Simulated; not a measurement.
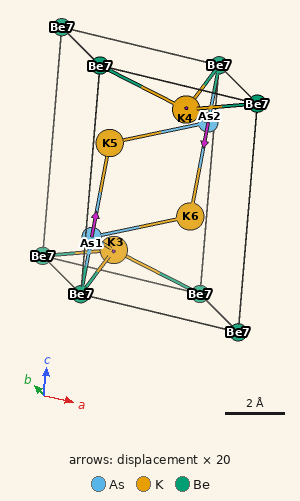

This is a relaxation of solid K$_{4}$BeAs$_{2}$ (a generated structure, set up in R-3m). The starting structure is drawn; purple arrows show the displacements (the part carried along by the change of the cell is left out), 20 times their true length.

Style: ball-and-stick. Shown: the cell of the calculation, slightly off an axis.

Method: DFT, PAW plane waves, PBEsol. Settings: plane-wave cutoff 420 eV; k-point mesh 4 × 4 × 4; occupations fermi dirac; smearing width 0.1 eV; no spin polarisation; cell and atoms relaxed; at most 40 steps.

**Which element moves most?**

Arsenic: up to 0.047 Å, against 0.006 Å for potassium.

**Describe the change and its energy.**

The largest moves relative to the cell, 0.047 Å, are those of As1 and As2. As1 goes along [1 2 3]. Largest moves by element: As 0.047 Å, K 0.006 Å. Be stays in place. Cell: a = b 5.718 → 5.621 Å (−1.7 %), c 9.186 → 9.163 Å (−0.3 %), α 108.1° → 107.9°. Volume −3.4 %. Among the contacts that change: As1–K6 3.506 → 3.437 Å, K3–Be7 3.484 → 3.429 Å, As1–K5 3.337 → 3.290 Å, As1–Be7 2.028 → 2.074 Å. The space group stays R-3m (No. 166). The energy falls by 7.6 meV per atom in 2 accepted moves (3 points after the start). Largest force component: 0.71 eV/Å at the start, 0.0063 eV/Å at the end. Pressure: −0.13 GPa at the start and −0.02 GPa at the end. The SCF was repeated once at an unchanged geometry on a basis and grid sized afresh for the cell, which shifted the energy by less than 0.05 meV per atom at most.

Time and hardware: a run of the calculation behind this (7 atoms in its input) took 18 s on one thread of Intel Xeon 6975P-C (Granite Rapids), with a peak memory of 0.56 GiB. The command was `dft run input.yaml --threads 1 --pin off --max-ram 2560MiB --backend cpu --events-out ev --progress --plain --runs-dir out`. The host was shared, so the time is rough. The program was a development build.
